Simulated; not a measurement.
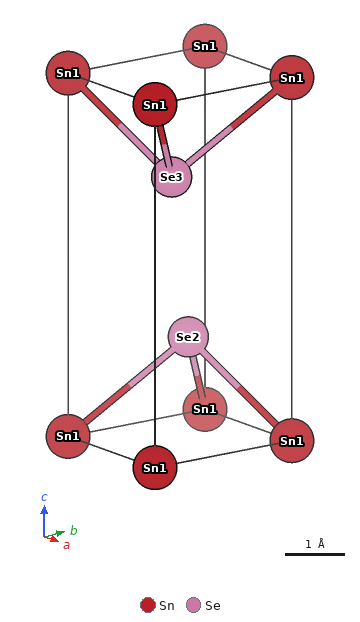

Fig. 1: The input geometry (ball-and-stick view of the cell of the calculation, seen slightly off an axis; atoms are numbered from 1 in the order of the input). An atom can appear more than once, as a periodic image.

**Run report: SnSe2, single-point calculation**

- system: SnSe2 (P-3m1, 3 atoms in the cell)
- method: DFT, PBE, plane waves, PAW, no spin polarisation

The structure was built on a prototype by a generator. The geometry comes from this level: r2scan-rvv10. It belongs to a series of runs on one base structure; here: basis.ecutrho_ratio = 12. Figures and captions count atoms from 1; the log counts them from 0 in places.

**Log**
```
scf.n_extra_bands = 4 over 23 filled bands (N_el = 46.0): the run solves 27 bands
Engine: dft, aarch64-unknown-linux-gnu
Pseudopotentials: kind: paw
Pseudopotential: Sn, paw, valence charge 14, recommended cutoff 420 eV (normal), Sn.paw
Pseudopotential: Se, paw, valence charge 16, recommended cutoff 420 eV (normal), Se.paw
Functional definition: PBE
  parameter kappa = 0.804
  parameter beta = 0.06672455060314922
  exchange = pbe_x(kappa = kappa, mu = beta*pi^2/3)
  correlation = pbe_c(beta = beta)
Crystal: 3 atoms, lattice volume = 78.906 Å³
Basis set: ecut = 420 eV, 1545 PW (Γ), exchange–correlation on 90×90×150 points (8 copies of the dense FFT grid, shifted against one another)
Bands: 27, of which v1, the nominal top of the filled ones, is band 23 counted from 1 (22 counted from 0)
Symmetry: 12 space group operations
Space group: P-3m1 (ITA 164), of the structure as read, at distance tolerance 4.3e-5 Å
k-points: 24 of 144
Non-local potential: Sn, projectors of the file, l = 0: 2, l = 1: 2, l = 2: 2, l = 3: 2
Non-local potential: Se, projectors of the file, l = 0: 2, l = 1: 2, l = 2: 3, l = 3: 1
PAW form: soft (Blöchl's): semilocal exchange-correlation on the pseudo side does not see the compensation charge
PAW one-centre angular grid: Sn, 590 points (default); XC on 64 Gauss nodes
PAW one-centre angular grid: Se, 590 points (default); XC on 64 Gauss nodes
Initial density: superposition of atomic densities (neutral atoms: chi_scale 0, normalization atom), corrected by the library's trained network
Initial wavefunctions: pseudopotential atomic-orbital guess
Functional: x = pbe(κ = 0.804, μ = 0.2195149727645171), c = pbe(β = 0.06672455060314922)
SCF iter   1: F=—  HF=-16963.338630 eV  |F-HF|=—  |Δ(HF+E_count)|=         —  Δρ=1.59e-3  dr2=3.16e-3  ethr=1.77e-3  ⟨swp⟩=5.0  Hψ=2376  notcnv=0  defer=43
preconditioner: auto → Resta (q_TF=auto, 2.494 Å⁻¹)  ε∞=2.9  [insulator: Δε(μ)=0.799 eV  Ē_g=15.576 eV  n_scr=22 (ndim 8)  ℏωp=21.3 eV  f_vac=0.078  ε∞_Penn≈2.9]
SCF iter   2: F=—  HF=-16963.337395 eV  |F-HF|=—  |Δ(HF+E_count)|=   1.23e-3  Δρ=7.05e-4  dr2=2.35e-4  ethr=6.88e-6  ⟨swp⟩=2.8  Hψ=1386  notcnv=0  defer=45
SCF iter   3: F=—  HF=-16963.337491 eV  |F-HF|=—  |Δ(HF+E_count)|=   9.58e-5  Δρ=3.37e-4  dr2=4.78e-5  ethr=5.11e-7  ⟨swp⟩=2.0  Hψ=1251  notcnv=0  defer=45
SCF iter   4: F=—  HF=-16963.337528 eV  |F-HF|=—  |Δ(HF+E_count)|=   3.66e-5  Δρ=1.06e-4  dr2=5.43e-6  ethr=1.04e-7  ⟨swp⟩=2.0  Hψ=815  notcnv=0  defer=3
SCF iter   5: F=—  HF=-16963.337533 eV  |F-HF|=—  |Δ(HF+E_count)|=   5.95e-6  Δρ=1.88e-5  dr2=3.00e-7  ethr=1.18e-8  ⟨swp⟩=2.0  Hψ=840  notcnv=0  defer=11
SCF iter   6: F=-16963.337534 eV  HF=-16963.337534 eV  |F-HF|=3.73e-8  |Δ(HF+E_count)|=   3.81e-7  Δρ=6.09e-6  dr2=3.91e-8  ethr=2.17e-10  ⟨swp⟩=7.6  Hψ=3280  notcnv=0
SCF 1 converged in 6 iterations: F = -16963.337534 eV  dr2 = 3.91e-8
  greatest PAW one-centre occupation: 1.000 electrons in one spin orbital (limit 2), on the Se atom at site 2 (counted from 0), in its partial waves of l = 2
```

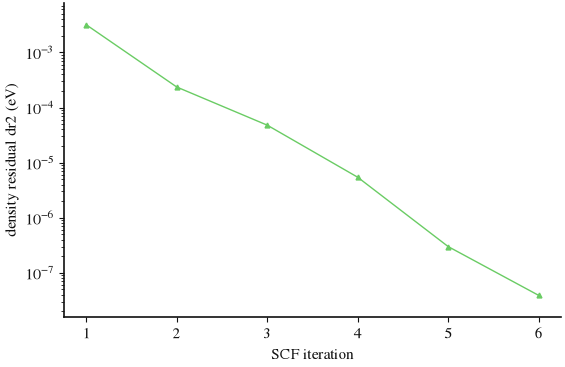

Fig. 2: Convergence of the self-consistent field: density residual dr2 against the SCF iteration. The residual falls at every step.

```
SCF converged after 6 iterations
Free energy (F): -16963.337534 eV
Harris-Foulkes:  -16963.337534 eV  (|F-HF|=3.73e-8)
Internal energy: -16963.337534 eV  (E = F + TS)
E sigma→0 (E₀):  -16963.337534 eV
Fermi energy:    7.749313 eV
--- Per-component energies (eV) ---
  E_band       = -870.168314
  E_kinetic    = 424.985976
  E_local      = -6107.274573  (includes V_loc(G=0)·N_el)
  E_nonlocal   = -1222.412063
  E_hartree    = 3125.387467
  E_xc         = -589.819747
  E_vxc        = -291.312766  (∫ρ·V_xc dr)
  E_paw        = -7963.779061  (= ΣΔE_a)
  E_vpaw       = 75.074339  (= ΣTr[D̂ρ^β])
  E_aug_tail   = 0.000007  (compensation charges beyond the density's cutoff)
  E_ewald      = -4630.425540
  E_smearing   = -0.000000  (= −TS)
  E_closure    = -0.000000  (closes the sum)
  Σ components = -16963.337534   (vs F -16963.337534, Δ=0.00e0)
--- Forces (eV/Å), atoms counted from 1 ---
  atom   1  Sn     0.00000000     0.00000000     0.00000000
  atom   2  Se     0.00000000     0.00000000     0.24743840
  atom   3  Se     0.00000000    -0.00000000    -0.24743840
  max |Σ_I F_I| component: 2.78e-17 eV/Å
--- Stress (GPa, compression-positive) ---
        2.936175      -0.000000       0.000000
        0.000000       2.936175       0.000000
        0.000000       0.000000       2.925186
  P = ⅓ Tr σ = 2.9325 GPa (29.325 kbar)
--- Band table (eV; the first three rows and the last of 24) ---
  k-point 0: bands = ["-38.9771", "-38.9771", "-38.9770", "-38.9770", "-38.9525", "-38.9525", "-38.9520", "-38.9520", "-38.9428", "-38.9426", "-13.4272", "-13.4272", "-13.3921", "-13.3798", "-13.3798", "-5.9710", "-4.3492", "1.6706", "7.2345", "7.2345", "7.5028", "7.5028", "7.6764", "8.8080", "10.8713", "12.4533", "12.4533"]
  k-point 1: bands = ["-38.9771", "-38.9771", "-38.9770", "-38.9770", "-38.9525", "-38.9525", "-38.9521", "-38.9521", "-38.9428", "-38.9426", "-13.4272", "-13.4272", "-13.3920", "-13.3799", "-13.3799", "-5.8902", "-4.5113", "2.0524", "6.5518", "7.1760", "7.1760", "7.5907", "7.5907", "9.6881", "10.8558", "12.3206", "12.3206"]
  k-point 2: bands = ["-38.9770", "-38.9770", "-38.9770", "-38.9770", "-38.9523", "-38.9523", "-38.9522", "-38.9522", "-38.9427", "-38.9427", "-13.4272", "-13.4272", "-13.3919", "-13.3799", "-13.3799", "-5.7903", "-4.6877", "2.5297", "5.7074", "7.1359", "7.1359", "7.6612", "7.6612", "10.2443", "10.7828", "12.1949", "12.1949"]
  k-point 23: bands = ["-38.9767", "-38.9767", "-38.9767", "-38.9767", "-38.9525", "-38.9524", "-38.9524", "-38.9523", "-38.9423", "-38.9423", "-13.4429", "-13.4429", "-13.3795", "-13.3795", "-13.3614", "-3.9638", "-3.9638", "0.5876", "3.7445", "3.7445", "4.2019", "7.3966", "7.3966", "10.1238", "12.3289", "12.3289", "13.8430"]
```

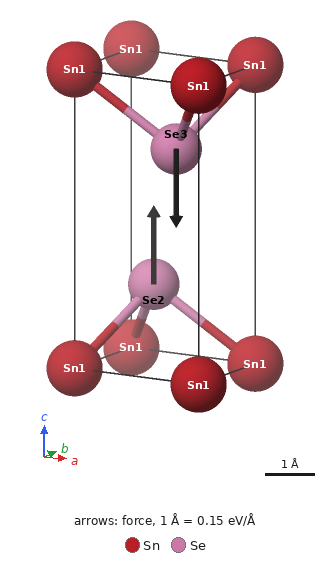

Fig. 3: Forces on the atoms as black arrows (ball-and-stick view of the cell of the calculation, seen slightly off an axis; atoms are numbered from 1 in the order of the input). The largest act on Se2, Se3 (0.25 eV/Å). The geometry is not a stationary point of this energy.

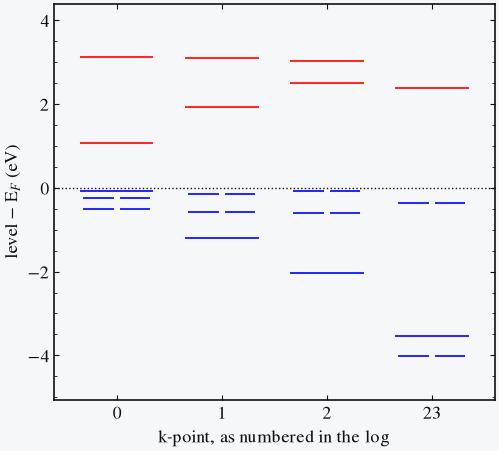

Fig. 4: Kohn–Sham levels near the Fermi level (dotted) at the few k-points that the log prints; levels within 0.02 eV of each other stand side by side. Among these points the highest filled and lowest empty levels are 1.13 eV apart; the gap on the full mesh, 0.79 eV, has an edge at a point that isn't printed.

The run was set up as follows.

**The input**
```yaml
crystal:
  lattice:
    - [3.8251493292, 0.0, 0.0]
    - [-1.9125746646, 3.3126764923, 0.0]
    - [0.0, 0.0, 6.2270790415]
  atoms:
    - { symbol: Sn, position: [0.0, 0.0, 0.0] }
    - { symbol: Se, position: [0.3333333333, 0.6666666667, 0.2530782243] }
    - { symbol: Se, position: [0.6666666667, 0.3333333333, 0.7469217757] }
kpoints:
  mp_grid: { grid: [6, 6, 4] }
hamiltonian:
  xc: pbe
scf:
  occupations: { method: fixed }
  n_extra_bands: 4
  max_iter: 85
output:
  forces: true
  stress: true
  eigenvalues: true
basis:
  ecutrho_ratio: 12
```

Launch command:
```bash
dft run input.yaml --threads 4 --pin off --max-ram 3686MiB --backend cpu --events-out ev --progress --plain --runs-dir out
```

**Key numbers**

| quantity | value |
| --- | --- |
| outcome | converged |
| space group (tolerance 0.01 Å) | P-3m1 (164) |
| electrons treated | 46 |
| free energy | −16963.3375 eV |
| Fermi energy | 7.749 eV |
| gap on the k-point mesh | 0.79 eV |
| pressure | 2.93 GPa |
| largest force (length of the vector) | 0.247 eV/Å |
| hardware | 4 threads of Arm Neoverse V1, 112 GiB of memory available, shared host |
| wall time | 1.2 s (CPU time 4.1 s) |
| peak memory | 0.51 GiB |

Settings noted for this run: basis.ecutrho_ratio = 12.
